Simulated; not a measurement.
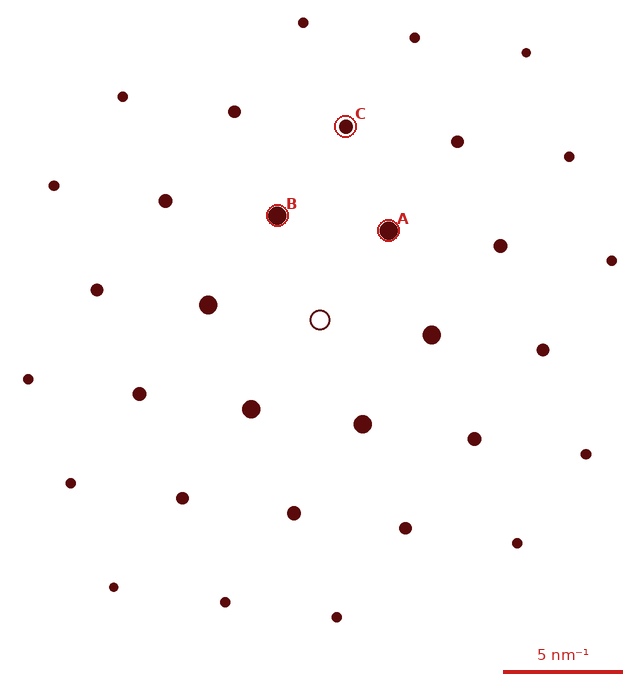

Computed electron diffraction pattern, 200 kV, single scattering only, B = 0.5 Å². The zone axis points towards the electron source and the pattern is seen from the source side.

Crystal: Cu, space group P6/mmm (No. 191), a = 4.211 Å, c = 2.528 Å (hexagonal axes). Structure: the end point of a relaxation with DFT, BLYP, plane waves (420 eV) with PAW, scalar-relativistic; the starting structure was generated, so it need not be a known form of this composition.

Spot A is indexed -1 -1 0 and spot B 1 -2 0.

### What are the indices of the remaining marked spot?

C = A + B = 0 -3 0 (d = 1.216 Å).

### Which zone axis is this?

The cross product of A and B is parallel to [001]; every spot obeys hu + kv + lw = 0.

### What are the spacings of A and B and the angle between them?

d(A) = 2.106 Å, d(B) = 2.106 Å, and the angle is 60.0°.

Timing: the BLYP relaxation behind this (3 atoms in its input) took 24 s of wall time on 2 threads of Arm Neoverse V1. The host was shared, and the program was a development build.
